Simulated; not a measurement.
## Geometry relaxation of ThAs$_{2}$ (part 1 of 2)

The run: geometry relaxation of ThAs$_{2}$ (P4/nmm, 6 atoms in the cell). Method and program: DFT PBE, scalar-relativistic, plane waves, PAW, no spin polarisation.

It belongs to a series of runs on one base structure; here: volume × 1.040. Figures and captions count atoms from 1; the log counts them from 0 in places.

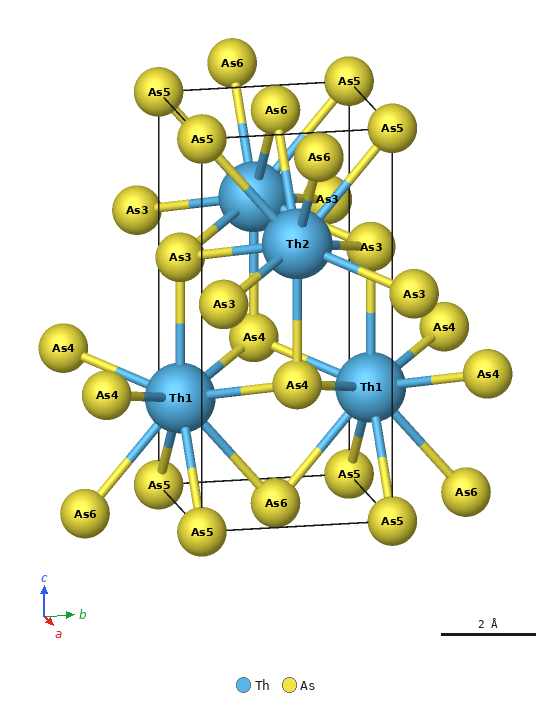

The input geometry (ball-and-stick view of the cell of the calculation, seen slightly off an axis; bonded neighbours outside the cell are drawn too; atoms are numbered from 1 in the order of the input).

**Key numbers**

| quantity | value |
| --- | --- |
| outcome | converged |
| space group (tolerance 0.01 Å) | P4/nmm (129) |
| electrons treated | 84 |
| free energy | −45898.0961 eV |
| Fermi energy | 11.999 eV |
| gap on the k-point mesh | none (metallic) |
| pressure | −3.24 GPa |
| final volume | 151.10 Å³ |
| largest force (length of the vector) at the end | 0.005 eV/Å |
| final cell | a = 4.169 Å, b = 4.169 Å, c = 8.693 Å, α = 90.00°, β = 90.00°, γ = 90.00° |
| hardware | 4 threads of Intel Xeon (Sapphire Rapids), 32 GiB of memory available, shared host |
| wall time | 18 s (CPU time 69 s) |
| peak memory | 0.76 GiB |

Spin–orbit coupling is left out, which matters for Th.

**Input**
```yaml
crystal:
  lattice:
    - [4.1757510285, 0.0, 0.0]
    - [0.0, 4.1757510285, 0.0]
    - [0.0, 0.0, 8.6653991803]
  atoms:
    - { symbol: Th, position: [0.5, 0.0, 0.2806486849] }
    - { symbol: Th, position: [0.0, 0.5, 0.7193513151] }
    - { symbol: As, position: [0.5, 0.0, 0.6387759979] }
    - { symbol: As, position: [0.0, 0.5, 0.3612240021] }
    - { symbol: As, position: [0.0, 0.0, 0.0] }
    - { symbol: As, position: [0.5, 0.5, 0.0] }
basis:
  ecutwfc: 420
  ecutrho_ratio: 4
kpoints:
  mp_grid: { grid: [8, 8, 4] }
hamiltonian:
  xc: pbe
scf:
  occupations: { method: gaussian, width: 0.05 }
output:
  forces: true
  stress: true
  eigenvalues: true
  write_density: true
  write_potential: true
  elf: true
  volumetric_format: npy
relax:
  f_tol: 0.01
  max_steps: 40
  cell: { stress_tol: 0.1, fix: [volume] }
```

Launched with:
```bash
dft run input.yaml --threads 4 --pin off --max-ram 8192MiB --backend cpu --events-out ev --progress --plain --runs-dir out
```

**The program's output**
```
Engine: dft, x86_64-unknown-linux-gnu
Pseudopotentials: kind: paw
Pseudopotential: Th, paw, valence charge 12, recommended cutoff 420 eV (normal), Th.paw
Pseudopotential: As, paw, valence charge 15, recommended cutoff 420 eV (normal), As.paw
Functional definition: PBE
  parameter kappa = 0.804
  parameter beta = 0.06672455060314922
  exchange = pbe_x(kappa = kappa, mu = beta*pi^2/3)
  correlation = pbe_c(beta = beta)
Crystal: 6 atoms, lattice volume = 151.098 Å³
Basis set: ecut = 420 eV, 2925 PW (Γ), exchange–correlation on 60×60×120 points (8 copies of the dense FFT grid, shifted against one another)
Bands: 51, of which v1, the nominal top of the filled ones, is band 42 counted from 1 (41 counted from 0)
Symmetry: 16 space group operations
Space group: P4/nmm (ITA 129), of the structure as read, at distance tolerance 5.3e-5 Å
k-points: 45 of 256
Non-local potential: Th, projectors of the file, l = 0: 3, l = 1: 2, l = 2: 2, l = 3: 3
Non-local potential: As, projectors of the file, l = 0: 2, l = 1: 2, l = 2: 3, l = 3: 1
PAW form: soft (Blöchl's): semilocal exchange-correlation on the pseudo side does not see the compensation charge
PAW one-centre angular grid: Th, 590 points (default); XC on 64 Gauss nodes
PAW one-centre angular grid: As, 590 points (default); XC on 64 Gauss nodes
Initial density: superposition of atomic densities (neutral atoms: chi_scale 0, normalization atom), corrected by the library's trained network
Initial wavefunctions: pseudopotential atomic-orbital guess
Functional: x = pbe(κ = 0.804, μ = 0.2195149727645171), c = pbe(β = 0.06672455060314922)
SCF iter   1: F=—  HF=-45898.084484 eV  |F-HF|=—  |Δ(HF+E_count)|=         —  Δρ=5.65e-3  dr2=2.60e-2  ethr=1.77e-3  ⟨swp⟩=5.7  Hψ=8156  notcnv=0  defer=3
preconditioner: auto → Kerker (q_TF=auto, 2.474 Å⁻¹)  [metal: Δε(μ)=0.022 eV  Ē_g=10.123 eV  σ=0.050 eV  W_gap=0.24  n_scr=38 (ndim 8)  ℏωp=19.1 eV  f_vac=0.000  D(μ)=2.50/eV (n_scr^D=16)]
SCF iter   2: F=—  HF=-45898.090265 eV  |F-HF|=—  |Δ(HF+E_count)|=   5.78e-3  Δρ=3.26e-3  dr2=8.01e-3  ethr=3.10e-5  ⟨swp⟩=2.3  Hψ=3374  notcnv=0  defer=77
SCF iter   3: F=—  HF=-45898.095579 eV  |F-HF|=—  |Δ(HF+E_count)|=   5.31e-3  Δρ=3.47e-4  dr2=1.24e-4  ethr=9.54e-6  ⟨swp⟩=2.0  Hψ=3174  notcnv=0  defer=77
SCF iter   4: F=—  HF=-45898.095617 eV  |F-HF|=—  |Δ(HF+E_count)|=   3.82e-5  Δρ=1.41e-4  dr2=2.29e-5  ethr=1.47e-7  ⟨swp⟩=2.0  Hψ=4029  notcnv=0  defer=77
SCF iter   5: F=—  HF=-45898.095647 eV  |F-HF|=—  |Δ(HF+E_count)|=   2.96e-5  Δρ=5.76e-5  dr2=5.77e-6  ethr=2.73e-8  ⟨swp⟩=2.0  Hψ=3959  notcnv=0  defer=77
SCF iter   6: F=—  HF=-45898.095649 eV  |F-HF|=—  |Δ(HF+E_count)|=   2.02e-6  Δρ=1.42e-5  dr2=4.60e-7  ethr=6.87e-9  ⟨swp⟩=2.2  Hψ=3233  notcnv=0  defer=77
SCF iter   7: F=-45898.095649 eV  HF=-45898.095649 eV  |F-HF|=2.76e-8  |Δ(HF+E_count)|=   4.52e-8  Δρ=3.51e-6  dr2=4.44e-8  ethr=1.19e-10  ⟨swp⟩=15.5  Hψ=17565  notcnv=0
SCF 1 converged in 7 iterations: F = -45898.095649 eV  dr2 = 4.44e-8
  greatest PAW one-centre occupation: 0.999 electrons in one spin orbital (limit 2), on the As atom at site 5 (counted from 0), in its partial waves of l = 2
relax step   1: F+E_penalty+E_count = -45898.09564865 eV  Δ(F+E_penalty+E_count) = +0.000e0 eV  max|allowed force component| = 1.105e-2 eV/Å  Δτ_max = 0.0000 Å  P = -3.297 GPa  Ω = 151.098 Å³  fix = [volume]  reactions: volume -3.297 GPa  (7 SCF iters, dr2 threshold 1.00e-7 eV, accepted)
Initial density: handed on by an earlier stage of this run
Initial wavefunctions: those handed on with the density
iter 1 solved again at ethr=1.53e-6 eV; its pass at ethr=3.10e-3 eV (dr2=1.28e-3 eV) is discarded
SCF iter   1: F=—  HF=-45898.096246 eV  |F-HF|=—  |Δ(HF+E_count)|=         —  Δρ=4.32e-4  dr2=1.29e-3  ethr=1.53e-6  ⟨swp⟩=2.1  Hψ=11346  notcnv=0
preconditioner: auto → Kerker (q_TF=auto, 2.474 Å⁻¹)  [metal: Δε(μ)=0.023 eV  Ē_g=10.146 eV  σ=0.050 eV  W_gap=0.25  n_scr=38 (ndim 8)  ℏωp=19.1 eV  f_vac=0.000  D(μ)=2.71/eV (n_scr^D=16)]
SCF iter   2: F=—  HF=-45898.096115 eV  |F-HF|=—  |Δ(HF+E_count)|=   1.31e-4  Δρ=2.59e-4  dr2=4.88e-4  ethr=1.53e-6  ⟨swp⟩=1.0  Hψ=2295  notcnv=0
SCF iter   3: F=—  HF=-45898.096035 eV  |F-HF|=—  |Δ(HF+E_count)|=   8.02e-5  Δρ=7.38e-5  dr2=4.12e-5  ethr=5.81e-7  ⟨swp⟩=2.8  Hψ=3571  notcnv=0
SCF iter   4: F=—  HF=-45898.096057 eV  |F-HF|=—  |Δ(HF+E_count)|=   2.19e-5  Δρ=4.81e-5  dr2=6.51e-6  ethr=4.90e-8  ⟨swp⟩=2.0  Hψ=3677  notcnv=0
SCF iter   5: F=—  HF=-45898.096056 eV  |F-HF|=—  |Δ(HF+E_count)|=   9.04e-7  Δρ=1.17e-5  dr2=4.81e-7  ethr=7.75e-9  ⟨swp⟩=2.0  Hψ=2845  notcnv=0
SCF iter   6: F=-45898.096055 eV  HF=-45898.096056 eV  |F-HF|=1.37e-7  |Δ(HF+E_count)|=   9.53e-9  Δρ=4.24e-6  dr2=1.14e-7  ethr=1.92e-10  ⟨swp⟩=11.8  Hψ=16875  notcnv=0
SCF 2 converged in 6 iterations: F = -45898.096055 eV  dr2 = 1.14e-7
relax step   2: F+E_penalty+E_count = -45898.09605550 eV  Δ(F+E_penalty+E_count) = -4.068e-4 eV  max|allowed force component| = 1.642e-2 eV/Å  Δτ_max = 0.0020 Å  P = -3.233 GPa  Ω = 151.098 Å³  energy of the carried Pulay correction = +6.178e-18 eV  fix = [volume]  reactions: volume -3.233 GPa  (6 SCF iters, dr2 threshold 1.61e-7 eV, accepted)
iter 1 solved again at ethr=8.83e-7 eV; its pass at ethr=3.10e-3 eV (dr2=7.41e-4 eV) is discarded
SCF iter   1: F=—  HF=-45898.096191 eV  |F-HF|=—  |Δ(HF+E_count)|=         —  Δρ=2.87e-4  dr2=7.19e-4  ethr=8.83e-7  ⟨swp⟩=1.8  Hψ=9205  notcnv=0
preconditioner: auto → Kerker (q_TF=auto, 2.474 Å⁻¹)  [metal: Δε(μ)=0.023 eV  Ē_g=10.152 eV  σ=0.050 eV  W_gap=0.26  n_scr=38 (ndim 8)  ℏωp=19.1 eV  f_vac=0.000  D(μ)=2.79/eV (n_scr^D=16)]
SCF iter   2: F=—  HF=-45898.096137 eV  |F-HF|=—  |Δ(HF+E_count)|=   5.47e-5  Δρ=1.55e-4  dr2=2.51e-4  ethr=8.56e-7  ⟨swp⟩=1.0  Hψ=2295  notcnv=0
SCF iter   3: F=—  HF=-45898.096110 eV  |F-HF|=—  |Δ(HF+E_count)|=   2.69e-5  Δρ=3.92e-5  dr2=1.25e-5  ethr=2.98e-7  ⟨swp⟩=2.3  Hψ=2890  notcnv=0
SCF iter   4: F=—  HF=-45898.096142 eV  |F-HF|=—  |Δ(HF+E_count)|=   3.27e-5  Δρ=2.79e-5  dr2=2.27e-6  ethr=1.49e-8  ⟨swp⟩=2.0  Hψ=4026  notcnv=0
SCF iter   5: F=—  HF=-45898.096142 eV  |F-HF|=—  |Δ(HF+E_count)|=   4.43e-7  Δρ=6.81e-6  dr2=3.01e-7  ethr=2.70e-9  ⟨swp⟩=2.0  Hψ=2872  notcnv=0
SCF iter   6: F=—  HF=-45898.096142 eV  |F-HF|=—  |Δ(HF+E_count)|=   1.97e-8  Δρ=3.44e-6  dr2=4.41e-8  ethr=3.58e-10  ⟨swp⟩=2.0  Hψ=4096  notcnv=0
SCF iter   7: F=-45898.096142 eV  HF=-45898.096142 eV  |F-HF|=1.56e-9  |Δ(HF+E_count)|=   1.46e-8  Δρ=1.55e-6  dr2=6.61e-9  ethr=2.01e-11  ⟨swp⟩=9.9  Hψ=14692  notcnv=0
SCF 3 converged in 7 iterations: F = -45898.096142 eV  dr2 = 6.61e-9
relax step   3: F+E_penalty+E_count = -45898.09614194 eV  Δ(F+E_penalty+E_count) = -8.644e-5 eV  max|allowed force component| = 5.266e-3 eV/Å  Δτ_max = 0.0045 Å  P = -3.239 GPa  Ω = 151.098 Å³  energy of the carried Pulay correction = +6.178e-18 eV  fix = [volume]  reactions: volume -3.239 GPa  (7 SCF iters, dr2 threshold 1.69e-8 eV, accepted)
Initial wavefunctions: pseudopotential atomic-orbital guess (no wavefunctions were taken with the density)
iter 1 solved again at ethr=7.34e-8 eV; its pass at ethr=3.10e-3 eV (dr2=6.16e-5 eV) is discarded
SCF iter   1: F=—  HF=-45898.096102 eV  |F-HF|=—  |Δ(HF+E_count)|=         —  Δρ=3.38e-6  dr2=7.22e-9  ethr=7.34e-8  ⟨swp⟩=3.7  Hψ=15008  notcnv=0
eigensolver tolerance schedule: the retry pair's looser diagonalisation over-reported the residual by 8531.08 of it (diagonalisation noise at 0.25 of the residual, at the tolerance the schedule requests for it); recorded, not acted on — ethr = c·dr2/N_el stays at c = 1.0e-1
preconditioner: auto → Kerker (q_TF=auto, 2.474 Å⁻¹)  [metal: Δε(μ)=0.019 eV  Ē_g=10.151 eV  σ=0.050 eV  W_gap=0.21  n_scr=38 (ndim 8)  ℏωp=19.1 eV  f_vac=0.000  D(μ)=2.76/eV (n_scr^D=16)]
SCF iter   2: F=—  HF=-45898.096143 eV  |F-HF|=—  |Δ(HF+E_count)|=   4.10e-5  Δρ=1.88e-6  dr2=3.11e-9  ethr=8.60e-12  ⟨swp⟩=3.6  Hψ=6246  notcnv=0
SCF iter   3: F=—  HF=-45898.096143 eV  |F-HF|=—  |Δ(HF+E_count)|=   2.01e-8  Δρ=4.70e-7  dr2=7.02e-10  ethr=3.71e-12  ⟨swp⟩=2.0  Hψ=3646  notcnv=0
SCF iter   4: F=—  HF=-45898.096143 eV  |F-HF|=—  |Δ(HF+E_count)|=  3.27e-10  Δρ=2.96e-7  dr2=3.85e-10  ethr=1.00e-12  ⟨swp⟩=9.3  Hψ=12241  notcnv=0
SCF iter   5: F=-45898.096143 eV  HF=-45898.096143 eV  |F-HF|=5.09e-11  |Δ(HF+E_count)|=  2.11e-10  Δρ=1.06e-7  dr2=9.36e-11  ethr=1.00e-12  ⟨swp⟩=6.2  Hψ=10604  notcnv=0
SCF 4 converged in 5 iterations: F = -45898.096143 eV  dr2 = 9.36e-11
relax step   4: F+E_penalty+E_count = -45898.09614263 eV  Δ(F+E_penalty+E_count) = -6.947e-7 eV  max|allowed force component| = 5.256e-3 eV/Å  Δτ_max = 0.0000 Å  P = -3.238 GPa  Ω = 151.098 Å³  fix = [volume]  reactions: volume -3.238 GPa  stress off target by 4.84e-3 GPa on what of the cell is left free  SCF on the basis re-selected at this cell (its energy is not comparable with the rows above)  (5 SCF iters)
```

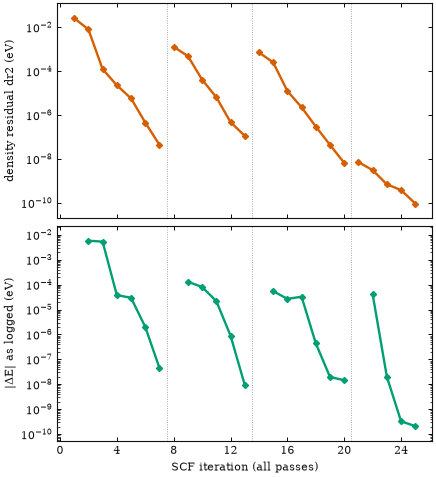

Convergence of the self-consistent field: density residual dr2 and size of the energy change against the SCF iteration. The dotted lines part the SCF passes of the relaxation: geometry steps, rejected trials and re-solves on a re-selected basis. The passes take 7, 6, 7 and 5 iterations.

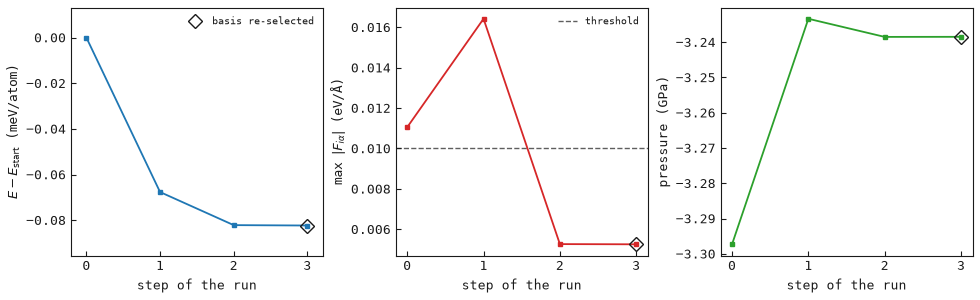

Progress of the relaxation, step by step (the first geometry is step 0 here and step 1 in the log). After 2 geometry steps the energy has fallen by 0.1 meV per atom. Largest force component: 0.011 eV/Å at the start, 0.0053 eV/Å at the end. The pressure goes from −3.30 to −3.24 GPa. The atoms keep their places relative to the cell (all moves are under 0.005 Å). Among the contacts that change: Th1–As3 3.103 → 3.110 Å. The space group stays P4/nmm (No. 129). A last SCF at the same geometry on a re-selected plane-wave basis shifts the energy by next to nothing (0.0 meV per atom). (Atoms are counted from 1 in the order of the input.)

```
basis re-selected at this cell: Δ(F+E_penalty+E_count) = -6.947e-7 eV, ΔP = +0.000 GPa vs the last step (what re-selecting the basis moved, of the pressure what is left beyond the Pulay correction that the steps carried, after the strain that the cell walked since its last selection, with what the two solves' SCF thresholds leave and, on support functions, any second-order correction that the steps lacked; it is no measure of the basis error at this ecutwfc). This SCF's stress stands 4.84e-3 GPa from its target on what of the cell is left free (relax.cell.stress_tol is 1.00e-1 GPa) and its largest allowed force component is 5.26e-3 eV/Å (relax.f_tol is 1.00e-2 eV/Å): within both
SCF converged after 5 iterations
Free energy (F): -45898.096143 eV
Harris-Foulkes:  -45898.096143 eV  (|F-HF|=5.09e-11)
Internal energy: -45898.092695 eV  (E = F + TS)
E sigma→0 (E₀):  -45898.094419 eV
Entropy (-TS):   -0.003448 eV (-0.575 meV/atom)
Fermi energy:    11.998809 eV
--- Per-component energies (eV) ---
  E_band       = -862.797218
  E_kinetic    = 859.306952
  E_local      = -7657.203712  (includes V_loc(G=0)·N_el)
  E_nonlocal   = -2365.470173
  E_hartree    = 4068.263962
  E_xc         = -1094.001102
  E_vxc        = -671.335219  (∫ρ·V_xc dr)
  E_paw        = -31437.817558  (= ΣΔE_a)
  E_vpaw       = 835.377079  (= ΣTr[D̂ρ^β])
  E_aug_tail   = 0.000032  (compensation charges beyond the density's cutoff)
  E_ewald      = -8271.171096
  E_smearing   = -0.003448  (= −TS)
  E_closure    = 0.000000  (closes the sum)
  Σ components = -45898.096143   (vs F -45898.096143, Δ=0.00e0)
```
